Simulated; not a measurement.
System: Tl, space group Pm-3m (No. 221).

The given structure:
```xyz
1
Lattice="3.0842 0.0000 0.0000 0.0000 3.0842 0.0000 0.0000 0.0000 3.0842" Properties=species:S:1:pos:R:3 pbc="T T T"
Tl    0.0000    0.0000    0.0000
```

Input of one of the runs behind the figure:
```
crystal:
  lattice:
    - [3.0425303978, 0.0, 0.0]
    - [0.0, 3.0425303978, 0.0]
    - [0.0, 0.0, 3.0425303978]
  atoms:
    - { symbol: Tl, position: [0.0, 0.0, 0.0] }
hamiltonian:
  xc: lda
  pseudopotentials:
    kind: paw
    paw:
      Tl: "pseudopotentials/Tl.paw"
basis:
  ecutwfc: 420
  fft_grid_basis: typed
kpoints:
  mp_grid: { grid: [12, 12, 12], shift: [0, 0, 0] }
magnetization:
  spin_polarized: false
scf:
  occupations: { method: fermi_dirac, width: 0.1 }
  lower_state_search: "off"
output:
  stress: true
```

Method: plane-wave DFT, scalar-relativistic PAW made under PBE with cores redone for the functional, no dispersion; the given relaxed cell is scaled uniformly, energy at zero smearing counts from the unscaled cell, pressure at the given Fermi-Dirac smearing is positive in compression. Level: LDA, no spin polarisation.

- wave cutoff: 420 eV
- smearing width: 0.1 eV
- k mesh: 12×12×12

V(given) is 29.34 Å³/atom.

Describe the result: the energy change per atom and pressure against V/V(given). The V/V(given) takes the values 0.88, 0.92, 0.96, 1.00, 1.04, 1.08, 1.12.

A third-order Birch–Murnaghan fit gives V0 = 29.41 Å³/atom, B0 = 36.6 GPa and B′ = 5.3. The energy change per atom is 65.79 meV at V/V(given) 0.88 and 36.47 meV at 1.12; the lowest computed point is at V/V(given) 1.00 (0.00 meV), in a single well. The pressure falls from 6.74 GPa at V/V(given) 0.88 to −2.95 GPa at 1.12, and changes sign near 1.00.

```json
{"V/V(given)": "0.88", "energy change per atom (meV)": "65.79", "pressure (GPa)": "6.74"}
{"V/V(given)": "0.92", "energy change per atom (meV)": "27.22", "pressure (GPa)": "4.01"}
{"V/V(given)": "0.96", "energy change per atom (meV)": "6.46", "pressure (GPa)": "1.83"}
{"V/V(given)": "1.00", "energy change per atom (meV)": "0.00", "pressure (GPa)": "0.15"}
{"V/V(given)": "1.04", "energy change per atom (meV)": "4.31", "pressure (GPa)": "-1.14"}
{"V/V(given)": "1.08", "energy change per atom (meV)": "17.08", "pressure (GPa)": "-2.16"}
{"V/V(given)": "1.12", "energy change per atom (meV)": "36.47", "pressure (GPa)": "-2.95"}
```

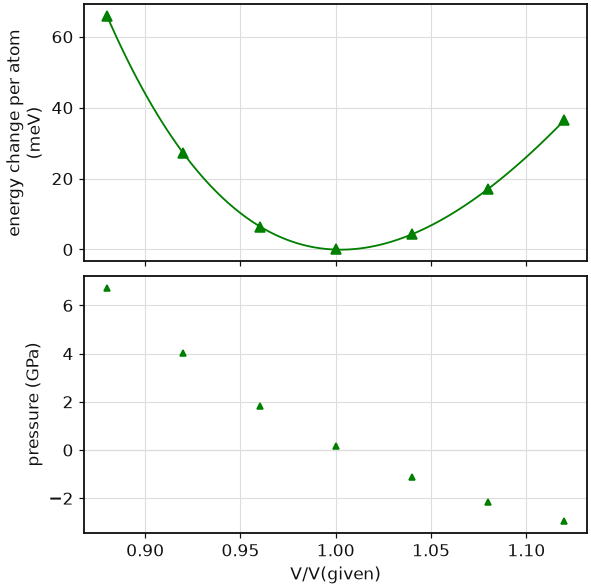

Time and hardware: 7 timed runs behind this took 0.97 to 1.4 s of wall time each (median 1.1 s), on 2 threads (processor not recorded). The program was a development build.
